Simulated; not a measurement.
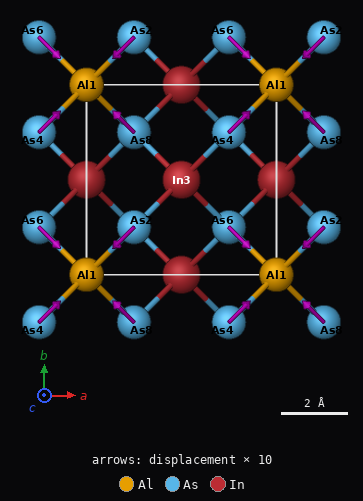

A relaxation of solid AlIn₃As₄ (a generated structure, set up in P-43m). The starting structure is drawn; purple arrows show the displacements (the part carried along by the change of the cell is left out), 10 times their true length.

A ball-and-stick model of the cell of the calculation, seen along the c axis.

All numbers below come from DFT, PBE, plane waves, PAW. Set-up: plane-wave cutoff 420 eV; k-point mesh 4 × 4 × 4; occupations fermi dirac; smearing width 0.02 eV; no spin polarisation; cell and atoms relaxed; force threshold 0.005 eV/Å.

### Which element moves most?

Arsenic: up to 0.12 Å, against 0.00 Å for indium.

### What happened in the run?

The energy falls by 1.008 eV per cell of the calculation in 4 accepted moves (5 points after the start). The largest force component goes from 0.83 to 0.0012 eV/Å. Pressure: 9.71 GPa at the start and 0.01 GPa at the end. The SCF was repeated once at an unchanged geometry on a basis and grid sized afresh for the cell, which shifted the energy by 6.7 meV per cell of the calculation at most. The largest moves relative to the cell, 0.12 Å, are those of As atoms. In and Al stay in place. The drawn cell changes as follows: a = b = c 5.814 → 6.066 Å (+4.3 %); the volume changes by +13.6 %. Some distances before and after: As–In 2.518 → 2.668 Å, Al–As 2.518 → 2.510 Å. Bond angles that change, for instance: As–In–As 109.5° → 114.2°, In–As–In 109.5° → 107.0°, Al–As–In 109.5° → 111.8°. The space group stays P-43m (No. 215).

Timing: the PBE relaxation behind this (8 atoms in its input) took 27 s of wall time on 4 threads of AMD EPYC 7R43 (Zen 3), with a peak memory of 0.73 GiB. Launch command: `dft run input.yaml --threads 4 --pin off --max-ram 6451MiB --backend cpu --events-out ev --progress --plain --runs-dir out`. The host was shared, so the time is rough. The program was a development build.
